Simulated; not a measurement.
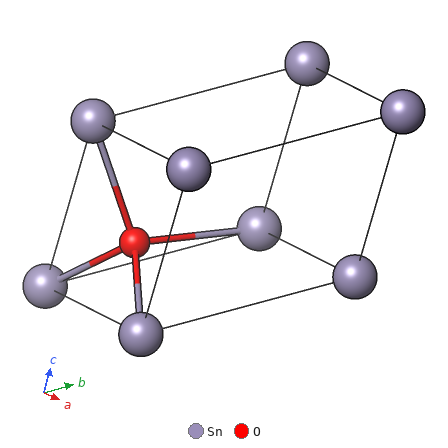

System: SnO, space group F-43m (No. 216) (cell built by us, not taken from a database). The picture shows the cell.

Structure:
```xyz
2
Lattice="0.0000 2.6732 2.6732 2.6732 0.0000 2.6732 2.6732 2.6732 0.0000" Properties=species:S:1:pos:R:3 pbc="T T T"
Sn    0.0000    0.0000    0.0000
O     1.3366    1.3366    1.3366
```

How it was computed, with an electronic-structure code: elastic stress-strain coefficients at zero temperature from small strains of the given cell, Voigt order xx yy zz yz xz xy, Cartesian axes of the cell vectors; plane waves with PAW datasets, Γ-centred k mesh. Level: LDA, no spin polarisation.

| setting | value |
| --- | --- |
| wave cutoff | 420 eV |
| k mesh | 10×10×10 |
| occupations | Fermi–Dirac |
| smearing width | 0.15 eV |
| ions | relaxed |
| strain amplitude | 0.005 |

What does the calculation give for the stiffness matrix in Voigt order?

Its least eigenvalue is negative (−35.1 GPa), so the crystal is mechanically unstable; C44 is negative.

Stiffness matrix C (GPa), Voigt order:
|  | xx | yy | zz | yz | xz | xy |
| --- | --- | --- | --- | --- | --- | --- |
| xx | 71.5 | 68.8 | 68.8 | 0.0 | 0.0 | 0.0 |
| yy | 68.8 | 71.5 | 68.8 | 0.0 | 0.0 | 0.0 |
| zz | 68.8 | 68.8 | 71.5 | 0.0 | 0.0 | 0.0 |
| yz | 0.0 | 0.0 | 0.0 | −35.1 | 0.0 | 0.0 |
| xz | 0.0 | 0.0 | 0.0 | 0.0 | −35.1 | 0.0 |
| xy | 0.0 | 0.0 | 0.0 | 0.0 | 0.0 | −35.1 |

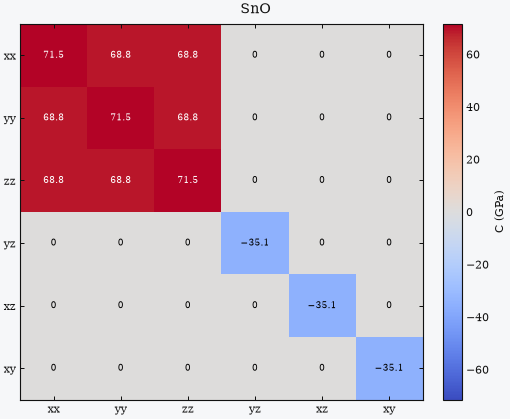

Note: metal sensitive to the k mesh.

The LDA elastic-constant run behind this (2 atoms in its input) took 32 s of wall time on 4 threads of Intel Xeon at 2.7 GHz, with a peak memory of 0.48 GiB. The command was `dft run input.yaml --threads 4 --pin off --max-ram 12288MiB --backend cpu --events-out ev --progress --plain --runs-dir out`. The host was shared, and the program was a development build.
